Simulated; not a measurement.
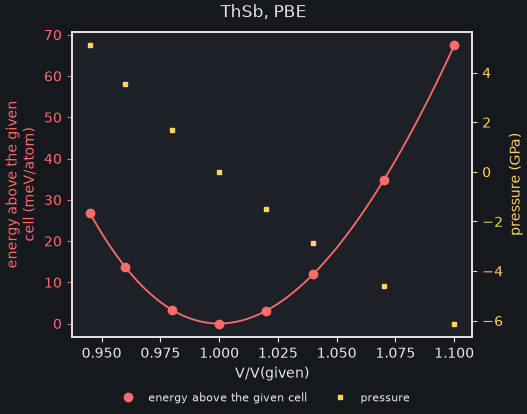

Plotted: energy above the given cell and pressure against V/V(given) for ThSb, space group Fm-3m (No. 225) (cell built by us, not taken from a database).

Cell as given: a = 4.504 Å, b = 4.504 Å, c = 4.504 Å, α = 60.00°, β = 60.00°, γ = 60.00°; 2 atoms.

Computed with an electronic-structure code: plane-wave density functional theory, PAW datasets, Gaussian smearing 0.05 eV: equation of state, the given cell scaled in volume with shape and atoms relaxed at each volume (as far as symmetry leaves them free); third-order Birch-Murnaghan fit. Level: PBE, no spin polarisation.

| setting | value |
| --- | --- |
| PAW set | soft_2 |
| wave cutoff | 420 eV |
| k mesh | 10×10×10 |
| symmetry use | detected |

V(given) is 32.30 Å³/atom.

### How stiff is the solid, and where is its volume at rest?

A third-order Birch–Murnaghan fit gives V0 = 32.30 Å³/atom, B0 = 79.4 GPa and B′ = 4.5.

### Read off the course of the pressure.

It falls from 5.1 GPa at V/V(given) 0.945 to −6.1 GPa at 1.100, and changes sign near 1.000.

### Is there a gap?

No, the levels on the k mesh show a metal at every point.

Timing: 8 of the runs behind this (PBE single point; inputs of 2 atoms) took 1.4 to 10 s of wall time each (median 1.5 s), on 2 threads (processor not recorded). The program was a development build.
